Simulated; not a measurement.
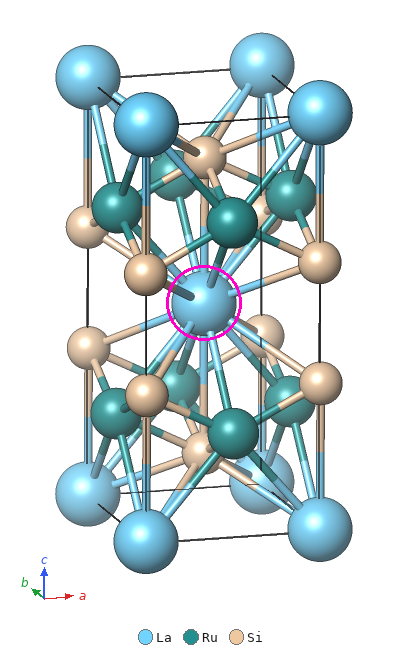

A ball-and-stick rendering, viewed slightly off an axis. Atoms at the boundary of the drawn cell (a repeat of the simulation cell) (the box) are drawn once for each face, edge or corner they touch.

Cell parameters: a = 4.257 Å, b = 4.272 Å, c = 10.061 Å, α = 90.07°, β = 91.18°, γ = 90.11°.

> What composition does the cell have?

LaSi$_{2}$Ru$_{2}$. The cell holds 2 La, 4 Si, 4 Ru, counting shared atoms by their share.

> Give the element and the coordination of the marked atom.

It is a lanthanum atom, bonded to ten Si and eight Ru (about 3.3 to 3.6 Å to Si, 3.2 to 3.3 Å to Ru).

> How far does the bonding extend?

The bonds build a three-dimensional framework.

> What pseudo-symmetry does the cell have?

It is a distorted form of a body-centred tetragonal structure, space group I4/mmm (No. 139) within 0.25 Å: ThCr₂Si₂ type.

The initial geometry was a structure type known for this compound. The cell was then strained or its atoms displaced on purpose. It was run through an electronic-structure code as a DFT input.

The r2SCAN single point behind this (5 atoms in its input) took 2.3 min of wall time on 4 threads of Arm Neoverse N1, with a peak memory of 1.7 GiB. Launch command: `dft run input.yaml --threads 4 --pin off --max-ram 8192MiB --backend cpu --events-out ev --progress --plain --runs-dir out`. The host was shared with other jobs. The program was a development build.
